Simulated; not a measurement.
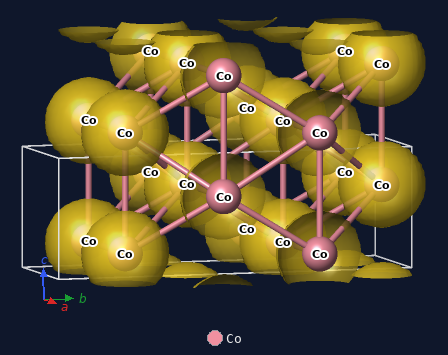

*Co. Isosurface of the valence pseudo-density at 1 e/Å³ (yellow), seen slightly off an axis. Sticks mark near contacts.*

Space group Cmcm (the run itself found C2/c); set up as Co, beta-Sn type; a generated structure, not necessarily the stable one; changed on purpose from its base cell (volume × 0.88); computed pressure about 39 GPa in this cell; computed without spin polarisation.

These are results of an electronic-structure code, DFT, PBE, plane waves (420 eV) with PAW, scalar-relativistic, not measurements.

```
Co
1.0
     0.34762    0.34762   -2.26341
    -5.01447    5.01447    0.00000
     1.61145    1.61145    0.49504
Co
4
Direct
  0.50000 0.86377 0.75000
  0.00000 0.36377 0.75000
  0.50000 0.13623 0.25000
  0.00000 0.63623 0.25000
```

> Which contacts does the surface bridge?

At this value the density breaks into separate islands; it holds about 80 % of the electrons treated as valence (semicore included). It bridges none of the near contacts. It is pinched off along the shortest Co–Co (2.26 Å) and Co–Co (2.30 Å) contacts. On the grid the lowest density along these lines, outside the cores, is 0.52 e/Å³ (Co–Co, 2.26 Å) and 0.49 e/Å³ (Co–Co, 2.30 Å).

> Metal or insulator at this level of theory?

It is metallic or semimetallic at this level of theory: no gap opens.

The PBE equation of state behind this (2 atoms in its input) took 79 s of wall time on one thread of Intel Xeon Platinum 8259CL (Skylake/Cascade Lake). Command: `dft run input.yaml --threads 1 --pin off --max-ram 3584MiB --backend cpu --events-out ev --progress --plain --runs-dir out`. The host was shared, so the time is rough. The program was a development build.
